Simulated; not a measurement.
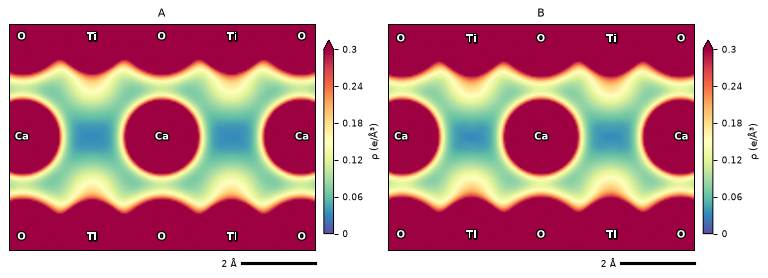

CaTiO3. The valence pseudo-density of two cells that differ in size and shape, on the (101̄) plane of each (indices in the axes of the calculation cell), at one length scale and on one colour scale: A has 11.7 Å³ an atom and B 11.2.

Space group P4/mmm; started from the cubic perovskite prototype, which need not be the ambient phase; computed without spin polarisation.

These are results of an electronic-structure code, DFT, HSE06, plane waves, PAW, not measurements.

> What changes from the larger cell to the smaller?

From the larger cell to the smaller, Ca–O goes from 2.75 to 2.70 Å, and the density at its midpoint from 0.11 to 0.12 e/Å³; the pressure goes from −5.0 to 2.8 GPa; the Kohn–Sham gap goes from 3.3 eV to 3.4 eV.

Of two timed runs behind this (HSE06 single point; inputs of 5 atoms), the shorter took 27 s of wall time and the longer 56 s, on one NVIDIA H100 GPU, with 2 threads of AMD EPYC 7R13 (Zen 3). The hosts were shared with other jobs. The program was a development build.
